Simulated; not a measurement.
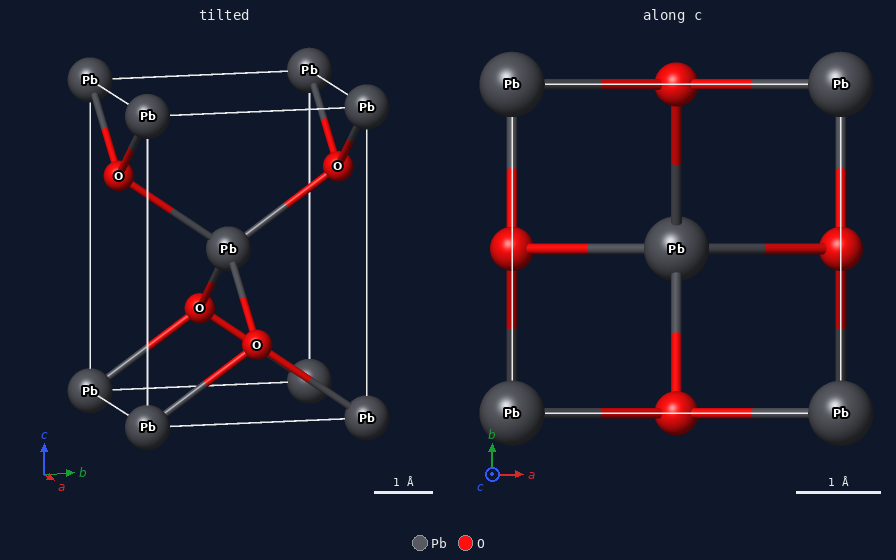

Structure drawing (ball-and-stick), viewed slightly off an axis and along the c axis. The lines enclose the conventional unit cell; boundary atoms appear with their images.

PbO, space group I-4m2 (No. 119), a = 3.958 Å, b = 3.958 Å, c = 5.507 Å, α = 90.00°, β = 90.00°, γ = 90.00°. The model was built from a structure type filled with these elements by a generator (whether the compound takes this form wasn't checked). The cell was then strained or its atoms displaced on purpose. It went into a calculation with the program.

This one geometry was computed with an electronic-structure code (DFT, plane waves, PAW) at three levels of theory: r2SCAN, HSE06 and PBE. It was relaxed with r2SCAN and then strained.

> Which level gives the highest pressure at this volume, and what does that say about its equilibrium volume?

Highest: PBE (3.6 GPa), which points to the largest equilibrium volume. Lowest, with the smallest volume: r2SCAN (1.2 GPa) and HSE06 (1.5 GPa). Levels within 0.5 GPa of each other can't be told apart.

> How does the band gap change with the level of theory?

PBE: a gap of 0.36 eV, indirect; r2SCAN: a gap of 0.55 eV, indirect; HSE06: a gap of 0.97 eV, indirect.

> Collect the results in a table.

| level | cutoff (eV) | k-mesh of the run's cell | gap (eV) | pressure (GPa) |
| --- | --- | --- | --- | --- |
| r2SCAN | 500 | 8×8×8 | 0.55 | 1.2 |
| HSE06 | 420 | 6×6×6 | 0.97 | 1.5 |
| PBE | 420 | 8×8×8 | 0.36 | 3.6 |

Gaps are taken on the k-mesh, the band path or extra points of each run.

Wall-clock times with 2 atoms in the input: PBE single point, 0.7 s; r2SCAN single point, 1.3 s; HSE06 single point, 19 s. They ran on 4 threads of Intel Xeon 6975P-C (Granite Rapids). Launch command: `dft run input.yaml --threads 4 --pin off --max-ram 3686MiB --backend cpu --events-out ev --progress --plain --runs-dir out`. This isn't a like-for-like benchmark. The hosts were shared, and the program was a development build.
